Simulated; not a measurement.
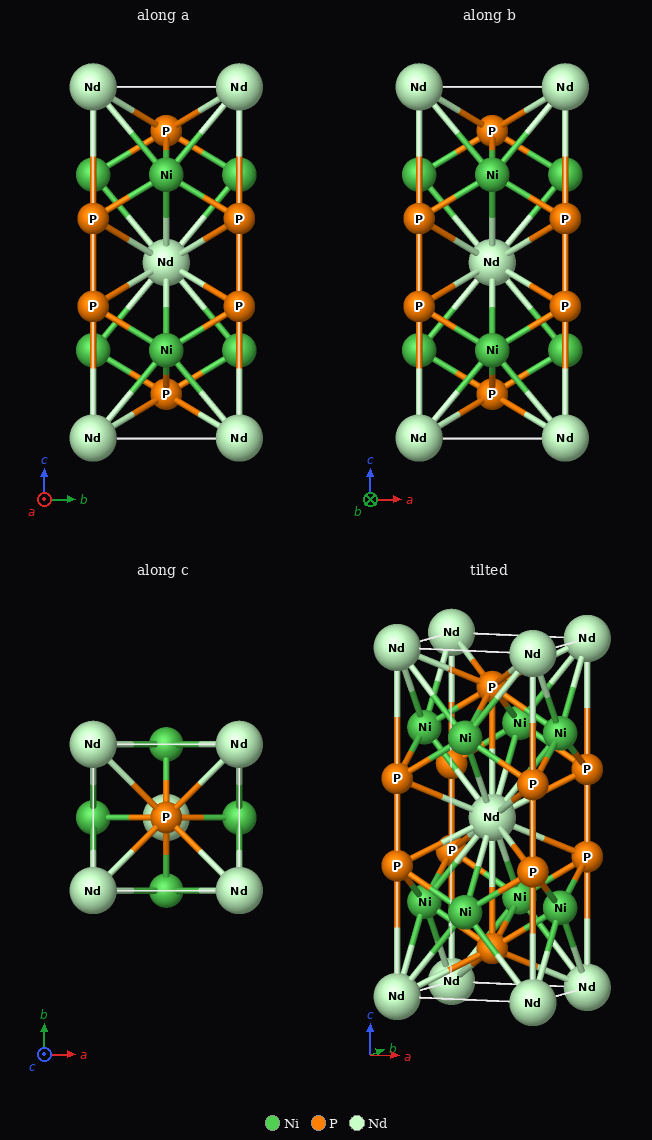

The figure gives a ball-and-stick picture of the atoms, viewed along the a axis, along the b axis, along the c axis and slightly off an axis. The box is the conventional unit cell; atoms on or close to its faces, edges and corners are drawn wherever they repeat.

Lattice parameters: a = 3.9014 Å, b = 3.9014 Å, c = 9.3714 Å, α = 90.000°, β = 90.000°, γ = 90.000°.

Q: Write the structure as a CIF with its space group and independent sites.

A:
```cif
data_structure
_symmetry_space_group_name_H-M 'I 4/m m m'
_symmetry_Int_Tables_number 139
_cell_length_a 3.9014
_cell_length_b 3.9014
_cell_length_c 9.3714
_cell_angle_alpha 90.000
_cell_angle_beta 90.000
_cell_angle_gamma 90.000
_cell_volume 142.64
loop_
_atom_site_label
_atom_site_type_symbol
_atom_site_symmetry_multiplicity
_atom_site_Wyckoff_symbol
_atom_site_fract_x
_atom_site_fract_y
_atom_site_fract_z
_atom_site_occupancy
Ni1 Ni 4 d 0.0000 0.5000 0.2500 1
P1 P 4 e 0.0000 0.0000 0.3750 1
Nd1 Nd 2 a 0.0000 0.0000 0.0000 1
```

Where the cell comes from: a generated cell, made by putting these elements into a known structure type (the compound may or may not exist in this form). No relaxation was applied. An electronic-structure calculation with the program was run on it.

At this level of theory the cell isn't at rest (compressed, at 7 GPa), so its distances can differ from those at equilibrium, the more so the softer the solid.

The run behind this (10 atoms in its input) took 9.7 min (wall time) on 2 threads (processor not recorded). The command was `dft run input.yaml --threads 2 --pin off --max-ram 5120MiB --backend cpu --events-out ev --progress --plain --runs-dir out`. The program was a development build.
